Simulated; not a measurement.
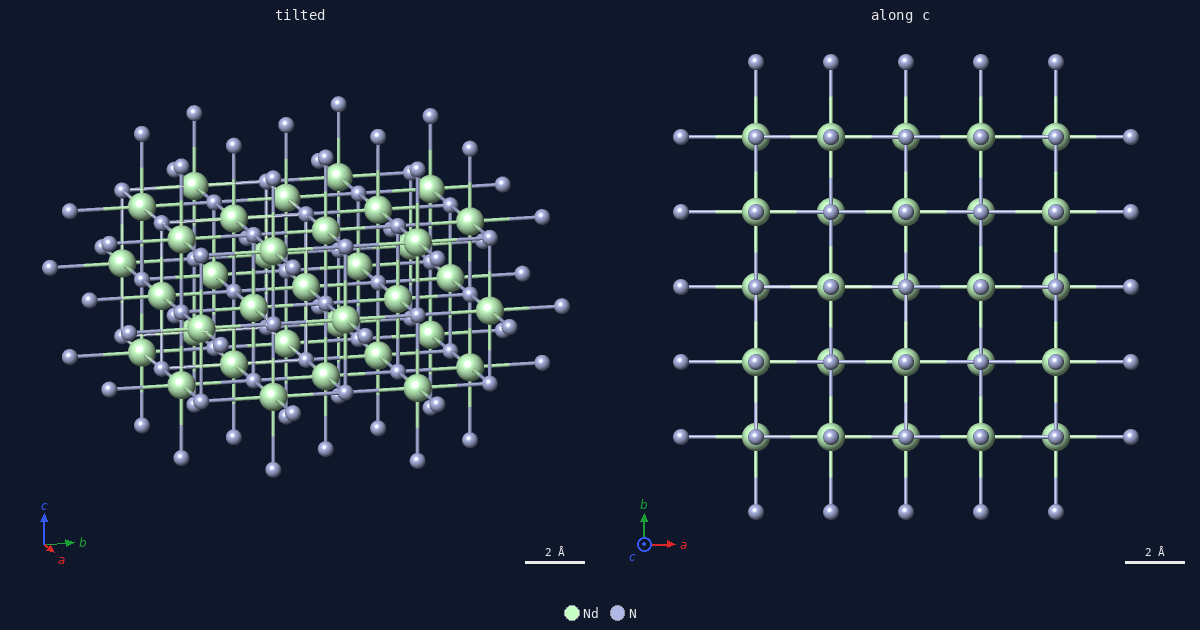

This ball-and-stick model is shown slightly off an axis and along the c axis. The solid box is one conventional unit cell, and 2×2×1 cells are shown. Some atoms of the next cells are drawn as well.

What structure is drawn here?

- This is NdN.
- Space group Fm-3m (No. 225), lattice face-centred cubic.
- The structure is of the kind named rock salt (NaCl type).
- Counting shared atoms by their share gives 4 Nd, 4 N, or 8 atoms.
- The Nd atoms are each bonded to six N in an octahedral arrangement at about 2.5 Å. N is coordinated by six Nd in an octahedral arrangement at about 2.5 Å.
- The bonds build a three-dimensional framework.

It goes back to a structure type known for this compound. Earlier steps of the study, as a rule a relaxation of our own, may have changed the cell and positions, so they can lie some per cent off the listed ones. It went into a calculation with the program.

Timing: the PBE single point behind this (2 atoms in its input) took 4.6 s on 4 threads of Arm Neoverse V2, with a peak memory of 0.33 GiB. The host was shared with other jobs. The program was a development build.
